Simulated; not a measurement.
## Electronic structure of GaCo$_{4}$ in real space

Input file:

```
crystal:
  lattice:
    - [0.0, 3.8194951361, 4.1172437521]
    - [1.8810852772, 0.0, 4.1172437521]
    - [1.8810852772, 3.8194951361, 0.0]
  atoms:
    - { symbol: Ga, position: [0.999998854, 0.999998854, 1.146e-06] }
    - { symbol: Co, position: [0.5041218587, 0.2032026159, 0.7967973841], spin: 1.01 }
    - { symbol: Co, position: [0.2032026159, 0.5041218587, 0.4958781413], spin: 1.01 }
    - { symbol: Co, position: [0.4958787894, 0.7967978819, 0.2032021181], spin: -1.01 }
    - { symbol: Co, position: [0.7967978819, 0.4958787894, 0.5041212106], spin: -1.01 }
basis:
  ecutwfc: 420
kpoints:
  mp_grid: { grid: [12, 12, 12] }
hamiltonian:
  xc: pbe
scf:
  occupations: { method: gaussian, width: 0.1 }
output:
  forces: true
  stress: true
  eigenvalues: true
  populations: true
  write_density: true
  write_potential: true
  elf: true
  volumetric_format: npy
magnetization:
  spin_polarized: true
relax:
  adjacent_minimum: "off"
  f_tol: 0.01
  max_steps: 80
  cell: { stress_tol: 0.05 }
```

Launched as:

```sh
dft run input.yaml --threads 4 --pin off --max-ram 8192MiB --backend cpu --events-out ev --progress --plain --runs-dir out
```

Below, planes, directions and counts refer to the cell of the magnetic structure (a = 3.77 Å, b = 7.64 Å, c = 8.24 Å, α = 90.00°, β = 90.00°, γ = 90.00°).

The fields are those of the relaxed geometry.

Space group Fmmm; a structure generated by program, which may or may not match a known phase; the SCF solution may not be the lowest one; the program warned that another magnetic order may lie lower; spin-polarised.

Method: DFT PBE, scalar-relativistic, plane waves, PAW.

The density is the valence pseudo-density of a PAW calculation; it isn't the true density close to the nuclei.

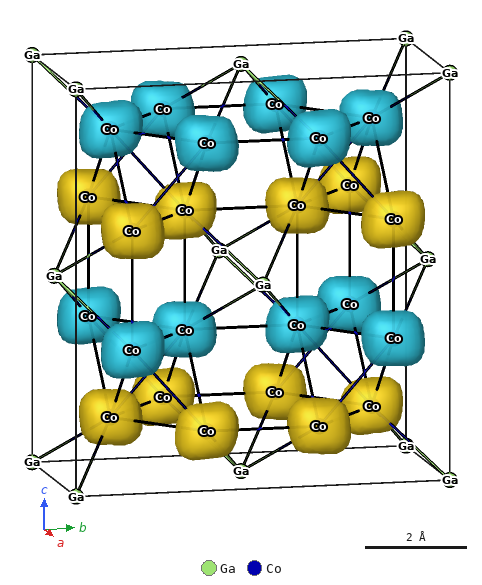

Figure 1. Isosurfaces of the magnetisation density (up minus down) at +0.2 (yellow) and −0.2 e/Å³ (cyan), seen slightly off an axis. Sticks mark near contacts.

Which atoms carry the moments, and with what signs?

Answer. The largest spin moments sit on Co: +0.9 μB (×8) and −0.9 μB (×8) in one cell of 20 atoms: antiferromagnetic in this solution, which needn't be the ground state, with some nearest magnetic neighbours parallel and some opposed. The cell of the calculation (5 atoms) carries 0.0 μB of net spin moment.

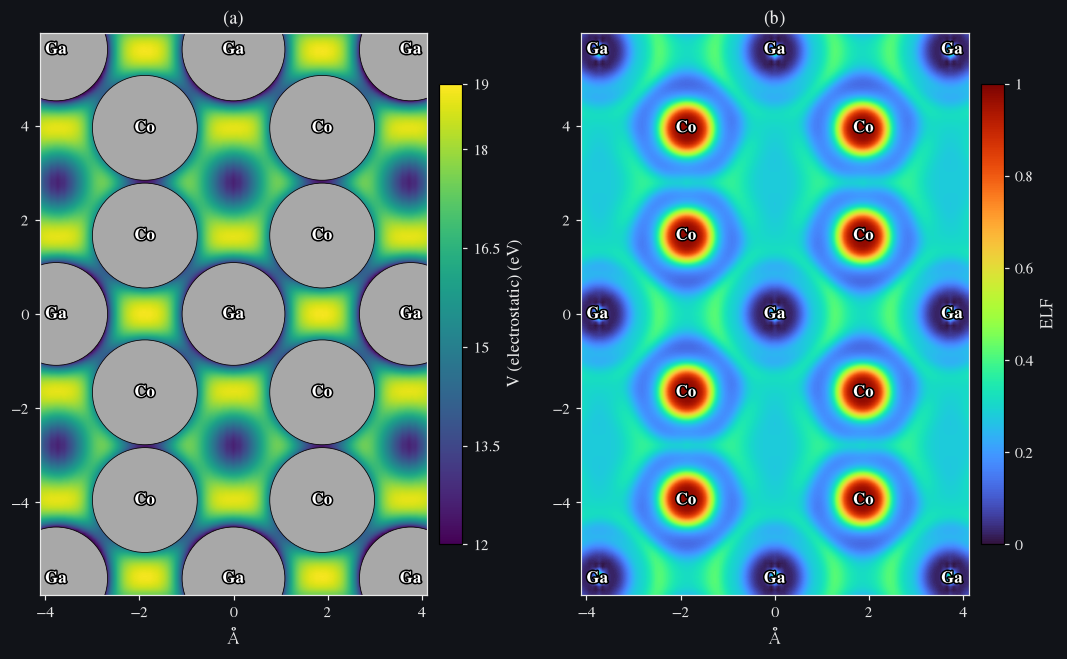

Figure 2. (a) electrostatic potential (local pseudopotential plus Hartree) felt by an electron; (b) ELF on the (011) plane of the cell of the magnetic structure. Grey discs cover the atomic cores in the potential map.

Describe what can be read from this map.

Answer.
- The plane passes through Ga and Co nuclei.
- Co–Co (2.29 Å): the ELF is about 0.30 at the midpoint (no shared electron pair shows on this line).
- Ga–Co (2.51 Å): the ELF is about 0.35 at the midpoint.
- The features right at Ga and Co lie inside the PAW spheres, where the map follows smoothed inner orbitals and isn't to be read closely.
- Outside the cores the potential energy rises away from the atoms and is highest about 1.7 Å from the nearest atoms; its zero is arbitrary.

Cost: the PBE cell relaxation behind this (5 atoms in its input) took 2.6 min of wall time on 4 threads of Intel Xeon Platinum 8581C (Emerald Rapids), with a peak memory of 1.5 GiB. The host was shared, and the program was a development build.
